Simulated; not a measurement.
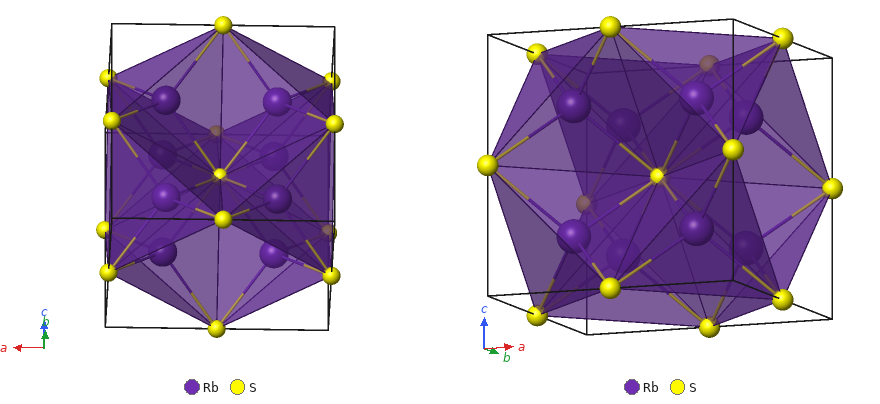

Polyhedra are drawn about Rb (bonds: Rb–S below 3.8 Å); other atoms are plain spheres. Two views of the same piece.

Rb2S (space group Fm-3m, No. 225). Coordinates: the input geometry of an electronic-structure calculation (not necessarily at equilibrium); the starting structure was generated, so it need not be a known form of this composition.

Question: What figure surrounds each Rb atom, and what does it share with the other drawn polyhedra?

Answer: Rb: RbS4 tetrahedron, sharing edges with six neighbours and corners with 16 neighbours.

Question: How do these polyhedra hang together as a whole?

Answer: They form a three-dimensional framework of corner- and edge-sharing tetrahedra.

Run time: the PBE single point behind this (3 atoms in its input) took 17 s on one thread of Arm Neoverse V2, with a peak memory of 0.37 GiB. The host was shared, so the time is rough. The program was a development build.
